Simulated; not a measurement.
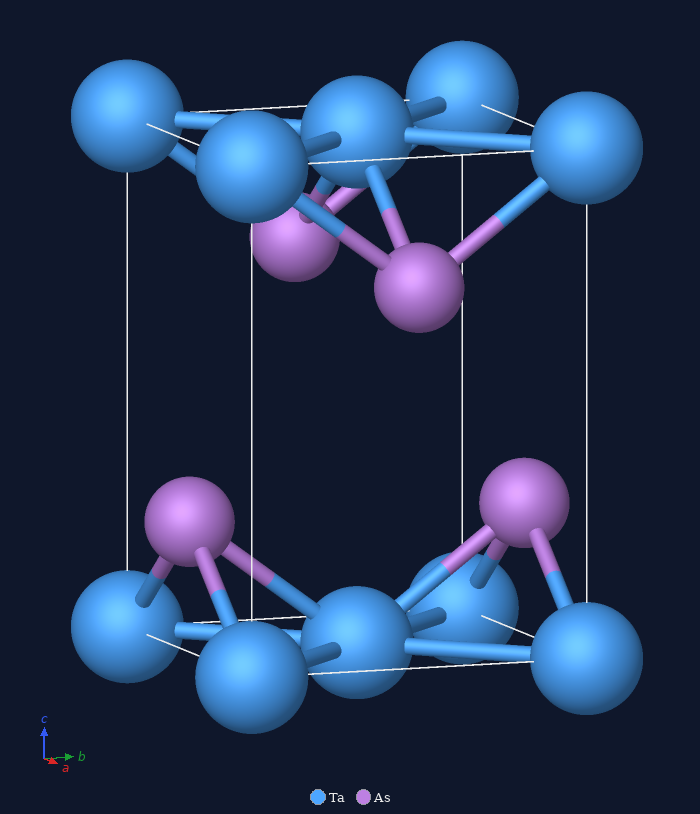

A ball-and-stick rendering, viewed slightly off an axis. The parallelepiped is the conventional unit cell. Cell: a = 4.18 Å, b = 4.18 Å, c = 6.05 Å, α = 90.00°, β = 90.00°, γ = 90.00°.

Provenance: a random cell made by a generator, so it need not be a real form of the compound. Earlier steps of the study, as a rule a relaxation of our own, may have changed the cell and positions, so they can lie some per cent off the listed ones. A calculation with the program used it as input.

> What structure is drawn here?

Its composition is TaAs. The lattice is primitive tetragonal and the space group P4/nmm (No. 129). Atoms per cell: 4 (2 Ta, 2 As). Ta bonds to four Ta and four As (about 3.0 Å to Ta, 2.6 Å to As). Each As atom has four Ta at about 2.6 Å around it. The contacts within bonding distance build TaAs layers parallel to (001).

Calculation details: DFT PBE, scalar-relativistic, plane waves, PAW; a plane-wave cutoff of 420 eV, k-grid 12×12×8, Gaussian smearing of 0.1 eV, no spin polarisation.

> Predict the gap.

No gap: in this calculation bands cross the Fermi level.

> Give the Bader charge of each element.

Ta +0.99 e; As -0.99 e.

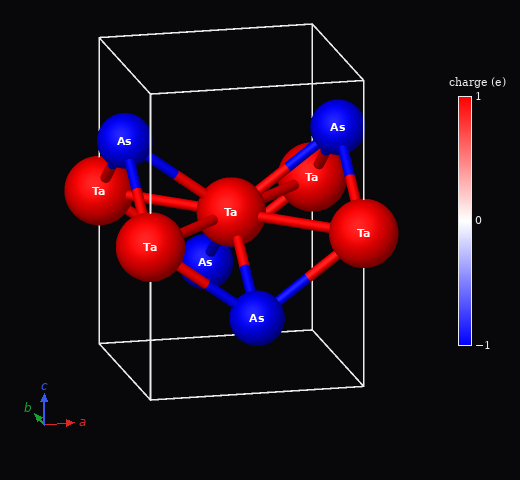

The atoms coloured by those charges. The run's cell of 4 atoms is drawn, so axes and origin can differ from the first picture.

> Can this geometry be taken as optimised?

Yes. All forces vanish to within 0.01 eV/Å. The pressure is 0.0 GPa, close to zero.

Cost: the PBE single point behind this (4 atoms in its input) took 69 s on one thread of Intel Xeon 6975P-C (Granite Rapids), with a peak memory of 0.85 GiB. Command: `dft run input.yaml --threads 1 --pin off --max-ram 2560MiB --backend cpu --events-out ev --progress --plain --runs-dir out`. The host was shared with other jobs. The program was a development build.
